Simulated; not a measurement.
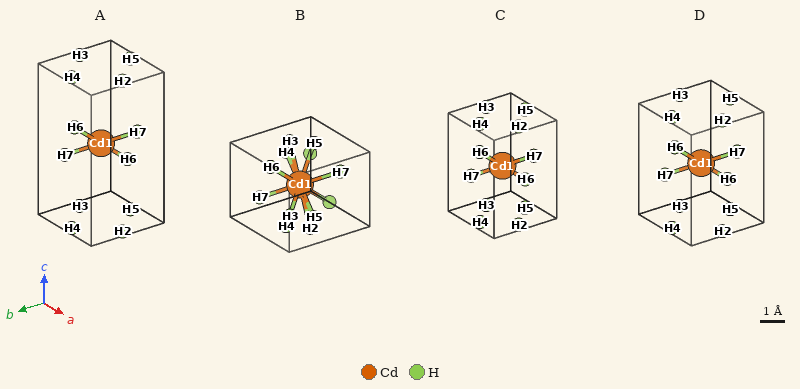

4 geometries from one relaxation of solid CdH6 (a generated structure, set up in P4/mmm) (coarse preliminary run), in shuffled order. Style: ball-and-stick. Shown: the cell of the calculation, from a free direction.

These are results of DFT PBE, scalar-relativistic, plane waves, PAW, not measurements. Settings: plane-wave cutoff 420 eV; k-point mesh 4 × 4 × 6; occupations gaussian; smearing width 0.1 eV; no spin polarisation; cell and atoms relaxed; force threshold 0.04 eV/Å; at most 70 steps.

**Put them in the order of the run, from the start to the converged end.**

B, C, D, A. They are steps 0, 7, 19, 33, at +1157 meV per atom, +406 meV per atom, +37.0 meV per atom relative to the last. The largest moves relative to the cell, 0.89 Å, are those of H2, H3, H4 and H5. H3 goes along −a. Cd stays in place. The drawn cell changes as follows: a = b 4.274 → 3.849 Å (−9.9 %), c 3.537 → 7.169 Å (+102.7 %); the volume changes by +64.4 %. Near-neighbour distances that change, for instance: H2–H3 2.798 → 0.748 Å, Cd1–H2 1.916 → 3.906 Å, Cd1–H6 2.137 → 1.924 Å. New near contacts form: H2–H3 (2.80 → 0.75 Å), H4–H5 (2.80 → 0.75 Å). Near contacts open: Cd1–H2 (1.92 → 3.91 Å), Cd1–H3 (1.92 → 3.91 Å), Cd1–H4 (1.92 → 3.91 Å), Cd1–H5 (1.92 → 3.91 Å). The space group stays P4/mmm (No. 123). After 28 accepted moves (33 points after the start) the energy has fallen by 1157 meV per atom. Largest force component: 3.3 eV/Å at the start, 0.0044 eV/Å at the end. Pressure: 14.68 GPa at the start and 0.03 GPa at the end. The line search rejected the trial step at point 9 of the run, counted from 0. The SCF was repeated 4 times at an unchanged geometry on a basis and grid sized afresh for the cell, which shifted the energy by 36.6 meV per atom at most.

Timing: the PBE cell relaxation behind this (7 atoms in its input) took 52 s (wall time) on one thread of Intel Xeon Platinum 8488C (Sapphire Rapids), with a peak memory of 0.43 GiB. Command: `dft run input.yaml --threads 1 --pin off --max-ram 2048MiB --backend cpu --events-out ev --progress --plain --runs-dir out`. The host was shared with other jobs. The program was a development build.
